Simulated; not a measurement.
# Run report: Zr7O16, density-of-states calculation (part 2 of 2)

Continued. System: Zr7O16 (P1, 23 atoms in the cell). Method: DFT PBE, scalar-relativistic, plane waves, PAW, no spin polarisation; cutoff 420 eV, 5×6×6 k-mesh, Gaussian smearing of 0.1 eV. The structure was built on a prototype by a generator; it need not be a known phase. It belongs to a series of runs on one base structure; here: 1 of 8 Zr atoms taken out at random, relaxed.

Geometry of the input (Å; fractional positions):
```
0.2005  5.2773  5.4586
5.3885  0.2365  5.4226
5.4423  5.2952  0.1825
Zr 0.0143  0.5071  0.4633
Zr 0.0262  0.5005  0.0007
Zr 0.0334  0.9996  0.0223
Zr 0.5283  0.5109  0.5147
Zr 0.4824  0.4944  0.9970
Zr 0.5303  0.9794  0.5100
Zr 0.5174  0.0215  0.9878
O  0.1584  0.1430  0.0654
O  0.0359  0.2020  0.7107
O  0.1244  0.6573  0.0986
O  0.1757  0.5420  0.6022
O  0.6991  0.1383  0.0232
O  0.5626  0.1780  0.6150
O  0.5376  0.5913  0.1841
O  0.6620  0.5857  0.6517
O  0.3497  0.2875  0.3309
O  0.3757  0.3970  0.8726
O  0.4621  0.8649  0.3423
O  0.3873  0.8644  0.8475
O  0.8678  0.4347  0.3375
O  0.7397  0.4389  0.0752
O  0.8633  0.8722  0.3702
O  0.8210  0.8105  0.8825
```

**Output, continued**
```
  k-point 1: bands = ["-39.4852", "-39.3186", "-39.2479", "-39.2317", "-39.1944", "-39.1279", "-39.0150", "-18.1169", "-17.8163", "-17.7668", "-17.7440", "-17.7090", "-17.6533", "-17.6001", "-17.5172", "-17.4511", "-17.3814", "-17.3713", "-17.3265", "-17.2935", "-17.2820", "-17.2538", "-17.2149", "-17.2009", "-17.1660", "-17.1367", "-17.1195", "-17.0889", "-12.6762", "-8.9415", "-8.5685", "-8.3500", "-8.1785", "-7.9123", "-7.7744", "-7.6989", "-7.6679", "-7.5439", "-7.3816", "-7.1136", "-7.0440", "-6.9694", "-6.8233", "-6.4431", "2.1073", "2.8855", "3.1068", "3.8143", "3.9199", "4.0318", "4.0835", "4.2666", "4.4289", "4.5895", "4.7343", "4.7904", "5.1611", "5.2033", "5.2772", "5.4183", "5.5557", "5.6524", "5.7312", "5.8225", "5.9138", "6.0323", "6.0844", "6.1952", "6.2790", "6.3273", "6.4434", "6.5082", "6.5708", "6.7359", "6.7927", "6.8566", "6.9750", "7.0919", "7.2429", "7.3116", "7.4004", "7.5258", "7.6001", "7.6712", "7.7367", "7.7868", "7.9101", "8.0506", "8.1108", "8.2066", "8.4447", "11.8891", "12.4003", "12.5949", "12.7502", "12.8323", "12.9676", "13.0670", "13.1574", "13.2296", "13.2947"]
  k-point 2: bands = ["-39.4851", "-39.3184", "-39.2473", "-39.2320", "-39.1948", "-39.1279", "-39.0153", "-18.0743", "-17.8084", "-17.7234", "-17.7041", "-17.6601", "-17.6031", "-17.5675", "-17.5155", "-17.4911", "-17.4309", "-17.3753", "-17.3569", "-17.3298", "-17.2999", "-17.2909", "-17.2303", "-17.2185", "-17.1912", "-17.1521", "-17.1360", "-17.0988", "-12.6439", "-8.8297", "-8.5378", "-8.3073", "-8.1290", "-7.8577", "-7.7379", "-7.6711", "-7.6216", "-7.5350", "-7.4817", "-7.2381", "-7.1427", "-7.0726", "-6.8246", "-6.4336", "2.0960", "2.8994", "3.2311", "3.8232", "3.9458", "4.0564", "4.1326", "4.3331", "4.4322", "4.5742", "4.6733", "4.8295", "4.9467", "5.1421", "5.1999", "5.3568", "5.4903", "5.5432", "5.6993", "5.8817", "5.9154", "5.9889", "6.0784", "6.1691", "6.2855", "6.3247", "6.3948", "6.5132", "6.7029", "6.7567", "6.8362", "6.9514", "7.0408", "7.1112", "7.2340", "7.3336", "7.4231", "7.4619", "7.5784", "7.6853", "7.7422", "7.8187", "7.9245", "7.9841", "8.0892", "8.2577", "8.3285", "11.8279", "12.3980", "12.5809", "12.7525", "12.9401", "12.9902", "13.1250", "13.2011", "13.2996", "13.3716"]
  k-point 91: bands = ["-39.4850", "-39.3180", "-39.2475", "-39.2317", "-39.1947", "-39.1287", "-39.0152", "-17.9958", "-17.7379", "-17.7030", "-17.6774", "-17.6581", "-17.6041", "-17.5581", "-17.5335", "-17.5028", "-17.4766", "-17.4296", "-17.3948", "-17.3572", "-17.3278", "-17.2534", "-17.2336", "-17.2228", "-17.2007", "-17.1767", "-17.1511", "-17.1047", "-12.6008", "-8.7380", "-8.5478", "-8.2993", "-8.0127", "-7.8856", "-7.8245", "-7.7285", "-7.5623", "-7.5063", "-7.4646", "-7.2417", "-7.1196", "-7.0744", "-6.9825", "-6.4388", "2.0242", "2.8835", "3.2305", "3.8662", "4.0272", "4.0866", "4.1386", "4.2971", "4.3849", "4.5196", "4.7409", "4.8459", "4.9082", "5.0446", "5.1204", "5.1927", "5.3870", "5.5885", "5.7306", "5.8848", "5.9300", "5.9868", "6.0496", "6.2057", "6.2801", "6.4077", "6.5201", "6.6162", "6.6883", "6.8038", "6.8911", "6.9734", "7.0569", "7.1029", "7.2208", "7.3189", "7.3872", "7.4923", "7.6015", "7.6635", "7.7453", "7.7959", "7.8741", "7.9923", "8.1054", "8.2241", "8.4323", "11.7590", "12.3937", "12.6934", "12.8130", "12.9711", "13.0650", "13.1391", "13.2614", "13.3806", "13.4901"]
--- Löwdin populations: 23 sites ---
  site symbol       q [e]
     0     Zr     10.5461
     1     Zr     10.5468
     2     Zr     10.5575
     3     Zr     10.5168
     4     Zr     10.6077
     5     Zr     10.5054
     6     Zr     10.4955
     7      O      6.6589
     8      O      6.5430
     9      O      6.6606
    10      O      6.6182
    11      O      6.5980
    12      O      6.6093
    13      O      6.3360
    14      O      6.6717
    15      O      6.6373
    16      O      6.6320
    17      O      6.6972
    18      O      6.6592
    19      O      6.6392
    20      O      6.3252
    21      O      6.6220
    22      O      6.5760
  spilling = 0.004114 (of n_electrons = 180.000000)
```

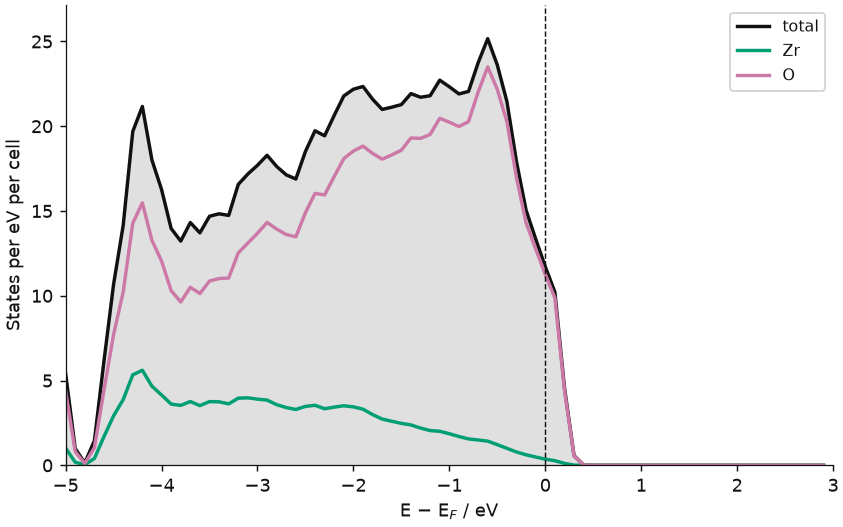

Figure 1. Density of states (projected on Löwdin-orthogonalised atomic shells), with energies from the Fermi level. There are states at the Fermi level: a metal at this level of theory.

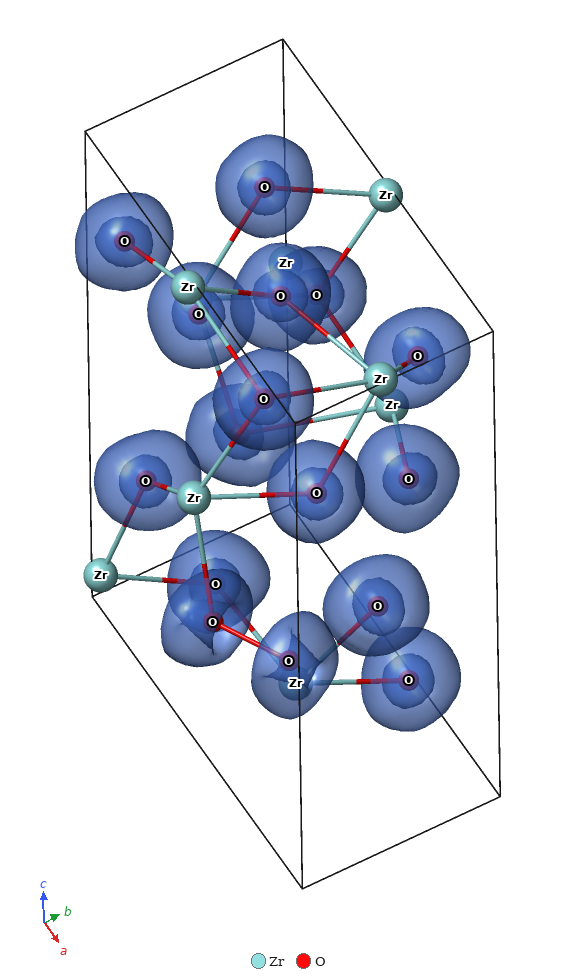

Figure 2. Isosurface of the electron localisation function at 0.75 (blue), seen slightly off an axis. Only the valence region is drawn (cores and ρ < 0.01 e/Å³ removed). Sticks mark near contacts. The outline is the cell set on symmetry axes. Along the contacts the grid gives the following. O–O (1.47 Å): the ELF peaks at about 0.70 between the atoms. Zr–O (1.98 Å): the ELF peaks at about 0.80 in the valence shell of O, 0.6 Å from its nucleus, and drops to about 0.25 between the two atoms; a polar contact without a shared pair, in a metal. In a PAW calculation such maps are meaningful between the atoms, not at the nuclei.

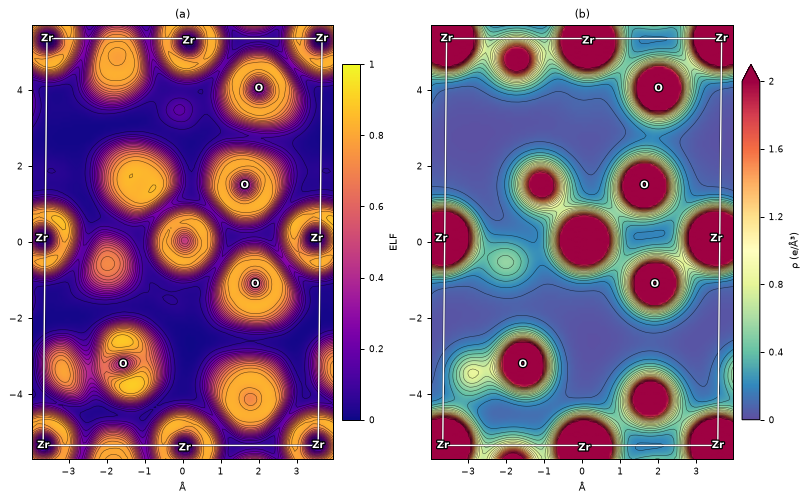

Figure 3. (a) ELF; (b) valence electron density on the (011) plane of the conventional cell. Zr–O (2.02 Å): ρ at the midpoint is about 0.83 e/Å³; the ELF peaks at about 0.80 in the valence shell of O, 0.6 Å from its nucleus, and drops to about 0.25 between the two atoms (no shared pair; the contact is polar). Zr–O (2.11 Å): the density is about 0.65 e/Å³ at the midpoint; the ELF peaks at about 0.85 in the valence shell of O, 0.6 Å from its nucleus, and drops to about 0.20 between the two atoms (no shared pair; the contact is polar). Away from the nuclei the density in this plane falls to 0.01 e/Å³ at its lowest. The strong features right at Zr lie inside the PAW spheres (semicore, d or f shells) and say nothing about bonding.

**Key numbers**

```tsv
quantity	value
outcome	converged
space group (tolerance 0.01 Å)	P1 (1)
electrons treated	180
free energy	−38392.7313 eV
Fermi energy	8.345 eV
gap on the k-point mesh	none (metallic)
pressure	−0.01 GPa
largest force (length of the vector)	0.041 eV/Å
wall time	2.7 min (CPU time 11 min)
peak memory	2.2 GiB
```

Hardware used: 4 threads of Intel Xeon Platinum 8259CL (Skylake/Cascade Lake). The host was shared, and the program was a development build.
